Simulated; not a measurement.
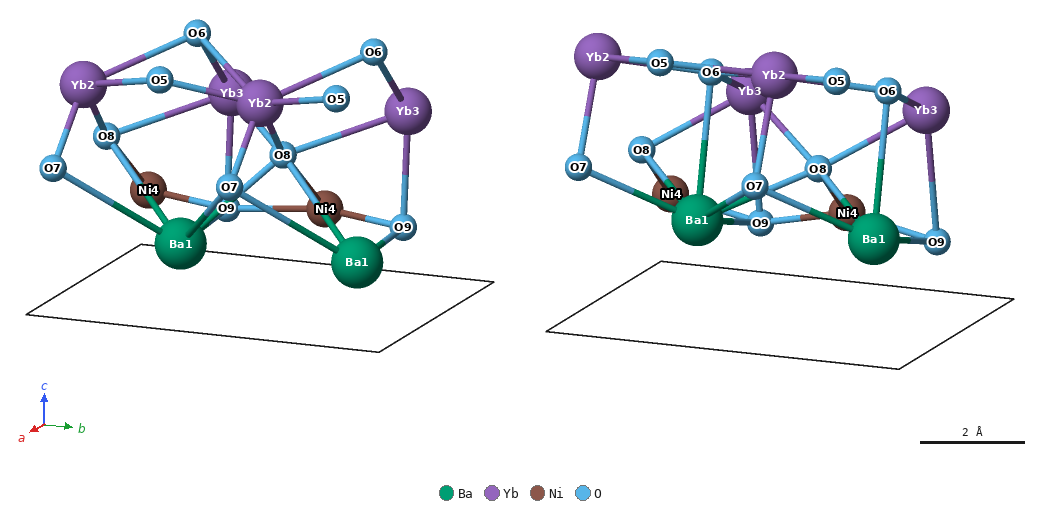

Two geometries of a slab of composition BaYb2NiO5, drawn at one scale. One is the start of a relaxation, the other its converged end. A ball-and-stick model of the 1 × 2 repeat of the cell, outlined in the plane, without the vacuum, seen slightly off an axis.

All numbers below come from DFT, PAW plane waves, PBE. (plane-wave cutoff 420 eV; k-point mesh 3 × 5 × 1; occupations fermi dirac; smearing width 0.1 eV; collinear spin; dipole correction; atoms relaxed in a fixed cell; at most 80 steps)

Question: Which of the two is the end point?

Answer: The right one is the relaxed one. The atom that moves furthest relative to the layer's centre is O6 (0.84 Å at 41° to the normal (−c side)). By element the largest moves are O 0.84 Å, Yb 0.65 Å, Ba 0.49 Å, Ni 0.39 Å. The cell doesn't change. Near-neighbour distances that change, for instance: Ba1–O6 4.084 → 2.877 Å, Yb2–O8 2.198 → 3.274 Å, Ba1–O9 2.685 → 3.320 Å, Ba1–O7 3.184 → 2.697 Å. New near contacts form, among them: Ba1–O6 (4.08 → 2.88 Å). Near contacts open, among them: Yb2–O8 (2.20 → 3.27 Å). Bond angles that change, for instance: O6–Yb2–O7 134.6° → 94.1°, O6–Yb2–O7 129.2° → 94.1°, O5–Yb2–O6 143.6° → 178.6°. After 9 geometry steps the energy has fallen by 2.801 eV per cell of the calculation. Largest force component: 4.9 eV/Å at the start, 0.0073 eV/Å at the end.

Limits of the set-up: 4f states are treated without a Hubbard U.

The run behind this (9 atoms in its input) took 13 min on 2 threads (processor not recorded). Command: `dft run input.yaml --threads 2 --pin off --max-ram 4096MiB --backend cpu --events-out ev --progress --plain --runs-dir out`. The program was a development build.
